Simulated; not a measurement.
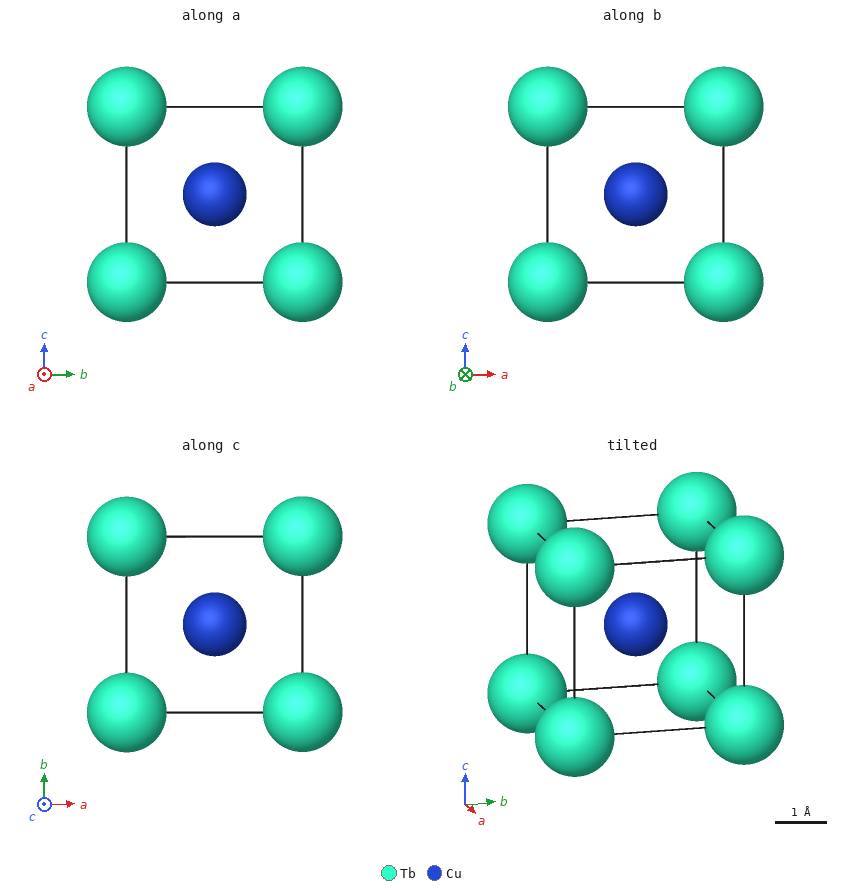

Spheres-only representation of a periodic structure, projected along the a axis, along the b axis, along the c axis and slightly off an axis. The edges of the unit cell are marked.

Lattice parameters: a = 3.494 Å, b = 3.494 Å, c = 3.486 Å, α = 90.00°, β = 90.00°, γ = 89.88°. Put a along x and b in the xy plane.

### Set out the cell and atoms as a POSCAR file.

```
Tb Cu
1.0
     3.494    0.000    0.000
     0.008    3.494    0.000
     0.000    0.000    3.486
Tb Cu
1 1
Direct
  0.0000 0.0000 0.0000
  0.5000 0.5000 0.5000
```

It goes back to a structure type known for this compound. The cell was then set to another volume. It was relaxed at fixed volume with the program, DFT PBE+U, scalar-relativistic, plane waves, PAW.

Timing: the PBE+U fixed-volume relaxation behind this (2 atoms in its input) took 37 s (wall time) on 2 threads of AMD EPYC 7B13 (Zen 3), with a peak memory of 0.75 GiB. The host was shared with other jobs. The program was a development build.
